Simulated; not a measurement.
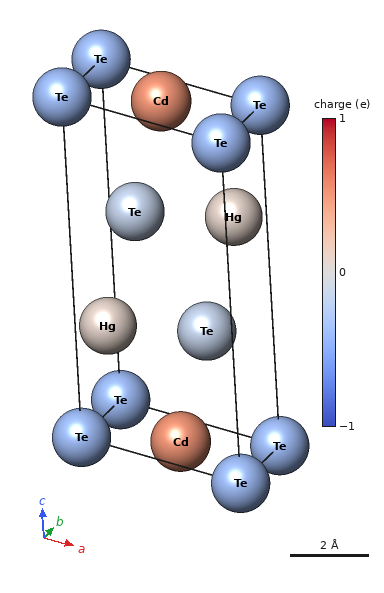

A spheres-only rendering, viewed slightly off an axis. Lines trace the edges of the cell (the run's own, in a reduced setting). The atoms of this CdHg2Te3 cell are coloured by their Bader charge.

Setup: DFT PBEsol, scalar-relativistic, plane waves, PAW; an energy cutoff of 420 eV, k-points about 0.17 Å⁻¹ apart, Gaussian smearing of 0.1 eV, no spin polarisation.

What do the colours say about charge transfer?

Answer. Most positive: Cd; most negative: Te. Charges: about Cd +0.5 e; Hg +0.1 e; Te -0.4 to -0.1 e.

It goes back to a structure type filled with these elements by a generator (whether the compound takes this form wasn't checked). Earlier steps of the study may have refined or changed the cell and positions. It was run through an electronic-structure code as a DFT input.

Run time: the PBEsol single point behind this (6 atoms in its input) took 3.4 min of wall time on one thread of Intel Xeon 6975P-C (Granite Rapids), with a peak memory of 2.2 GiB. The host was shared, so the time is rough. The program was a development build.
